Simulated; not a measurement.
Given this structure, the input geometry of an electronic-structure calculation (not necessarily at equilibrium); the starting structure was generated, so it need not be a known form of this composition, written in its standard cell:

```
CELL_PARAMETERS angstrom
2.29284 0.00000 0.00000
0.00000 2.29284 0.00000
0.00000 0.00000 2.29284
ATOMIC_POSITIONS crystal
Ni 0.00000 0.00000 0.00000
```

**What does the kinematic electron diffraction pattern along [110] look like at 200 kV (B = 0.8 Å²)?**

The spots form a rectangular net whose two shortest vectors correspond to d = 2.29 Å and 1.62 Å, 90.0° apart. They are 0 0 1 and 1 -1 0. The pattern has symmetry 2mm. No reflection of this zone is absent.

Strongest reflections with d > 0.80 Å, one of each family (|F|² from tabulated Gaussian fits of the electron scattering factors, times a small damping for the curvature of the Ewald sphere):

```csv
hkl,d (Å),I (strongest = 100)
0 0 1,2.293,100
1 -1 0,1.621,50
1 -1 1,1.324,31
0 0 2,1.146,21
1 -1 2,0.936,11
2 -2 0,0.811,6
```

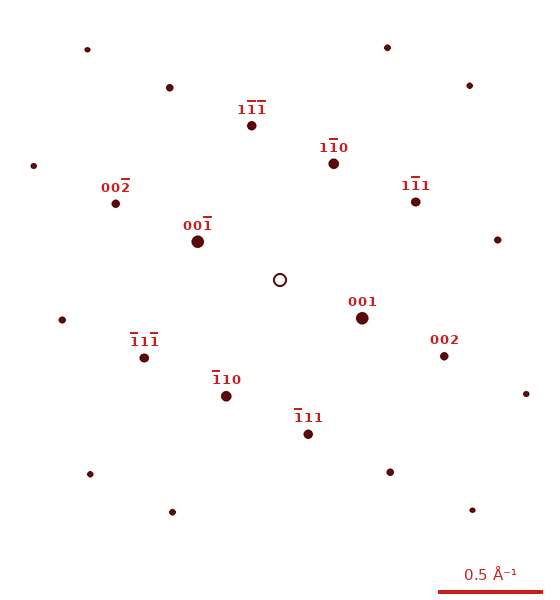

Calculated pattern, seen from the source side with [110] pointing towards the source.

The run behind this took 17 s of wall time on 2 threads (processor not recorded). The program was a development build.
